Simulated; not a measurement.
Input

```
crystal:
  lattice:
    - [0.0, 2.43364, 2.43364]
    - [2.43364, 0.0, 2.43364]
    - [2.43364, 2.43364, 0.0]
  atoms:
    - { symbol: Si, position: [0.75, 0.75, 0.75] }
    - { symbol: O, position: [0.0, 0.0, 0.0] }
hamiltonian:
  xc: hf
  pseudopotentials: { kind: paw }
kpoints:
  mp_grid: { grid: [5, 5, 5] }
scf:
  occupations: { method: fermi_dirac, width: 0.05 }
output:
  forces: true
  stress: true
  eigenvalues: true
  write_density: true
  write_potential: true
  elf: true
  volumetric_format: npy
```

Command:

```sh
dft run input.yaml --threads 2 --pin off --max-ram 5632MiB --backend cpu --events-out ev --progress --plain --runs-dir out
```

Below, planes, directions and counts refer to the conventional cell (a = 4.87 Å, b = 4.87 Å, c = 4.87 Å, α = 90.00°, β = 90.00°, γ = 90.00°).

Space group F-43m; a generated structure, not necessarily the stable one; computed pressure about 15 GPa in this cell.

Computed with an electronic-structure code, Kohn-Sham DFT of a periodic cell, HF, built-in PAW.

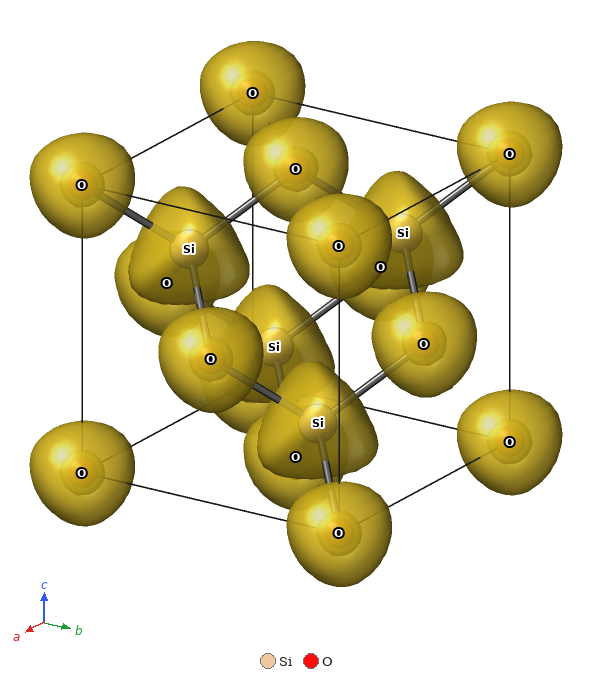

SiO. Isosurface of the electron localisation function at 0.7 (yellow), seen at an oblique angle. Core shells and regions of very low density are left out. Sticks mark near contacts.

Question: What do the ELF domains correspond to?

Answer: The surface consists of four regions wrapped around O (the valence shell of each) and four regions wrapped around Si (the valence shell of each), counted in one cell of 8 atoms. Any copies at cell faces, edges or corners count once.

Values along some short contacts:
Si–O (2.11 Å): the ELF peaks at about 0.80 in the valence shell of O, 0.6 Å from its nucleus, and drops to about 0.45 between the two atoms.

Question: Does the calculation give a band gap?

Answer: It is gapped, with a Kohn–Sham gap of 4.7 eV on the k-point mesh, an upper bound to the gap of this method.

A run of the HF single point behind this (2 atoms in its input) took 7.6 s of wall time on 2 threads of Arm Neoverse V2, with a peak memory of 0.51 GiB. The host was shared, and the program was a development build.
